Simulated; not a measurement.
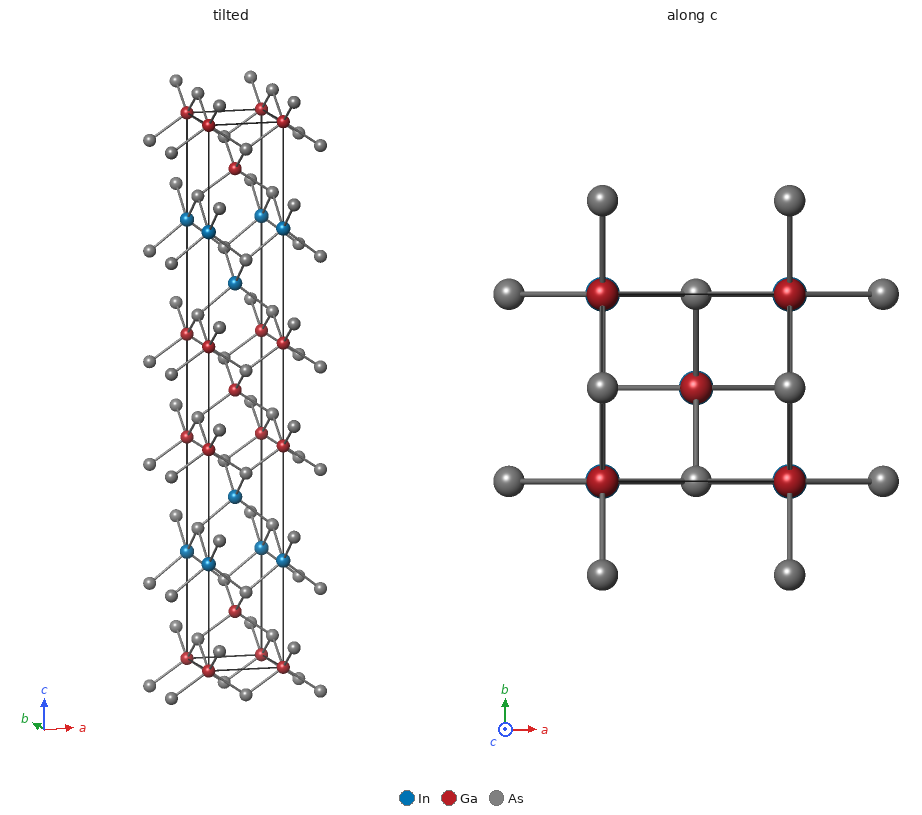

Drawn in the ball-and-stick manner and seen slightly off an axis and along the c axis. The frame is the conventional unit cell; atoms at its boundary are shown with their periodic copies. Some neighbours outside the box are added. Cell: a = 4.18 Å, b = 4.18 Å, c = 29.78 Å, α = 90.00°, β = 90.00°, γ = 90.00°.

Provenance: a structure type filled with these elements by a generator (whether the compound takes this form wasn't checked). Earlier steps of the study, as a rule a relaxation of our own, may have changed the cell and positions, so they can lie some per cent off the listed ones. It was run through an electronic-structure code as a DFT input.

Summary of the structure:

Answer. The formula is In2Ga3As5. It belongs to space group I-4m2 (No. 119) and has a body-centred tetragonal lattice. Content of the cell: 4 In, 6 Ga, 10 As (Z = 2). Each In atom has four As in a tetrahedral arrangement at about 2.6 Å around it. Ga is linked to four As in a tetrahedral arrangement at about 2.5 Å. As takes three kinds of site: 4f with two In and two Ga in a tetrahedral arrangement (about 2.7 Å to In, 2.5 Å to Ga); 2c with four In in a tetrahedral arrangement at about 2.6 Å; 4f with four Ga in a tetrahedral arrangement at about 2.5 Å. The bonds build a three-dimensional framework.

Electronic-structure method: DFT r2SCAN, scalar-relativistic, plane waves, PAW. Parameters: 500 eV cutoff, k-points about 0.18 Å⁻¹ apart, Gaussian smearing of 0.1 eV, no spin polarisation.

What is the band gap, if any?

Answer. A semiconductor at this level, with a gap of 0.16 eV, direct.

What does a Bader analysis give?

Answer. In +0.83 e; Ga +0.75 e; As -0.85 to -0.74 e.

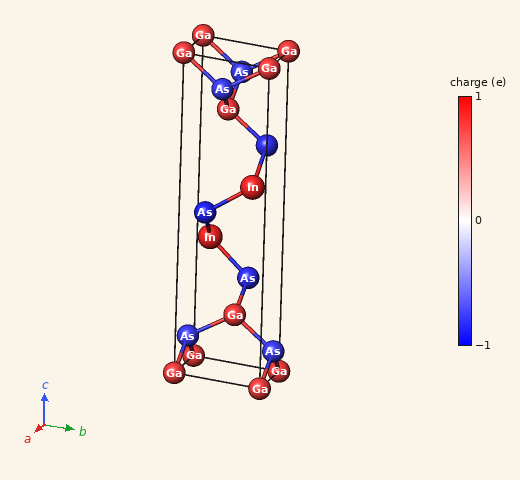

The atoms coloured by those charges. The run's cell of 10 atoms is drawn in a reduced setting, so axes and origin can differ from the first picture.

Does the calculation find this structure at rest?

Answer. No. All forces vanish to within 0.01 eV/Å. The pressure is -2.4 GPa, so the cell would contract.

The r2SCAN single point behind this (10 atoms in its input) took 14 min of wall time on 4 threads of Intel Xeon Platinum 8259CL (Skylake/Cascade Lake), with a peak memory of 6.2 GiB. Command: `dft run input.yaml --threads 4 --pin off --max-ram 8192MiB --backend cpu --events-out ev --progress --plain --runs-dir out`. The host was shared with other jobs. The program was a development build.
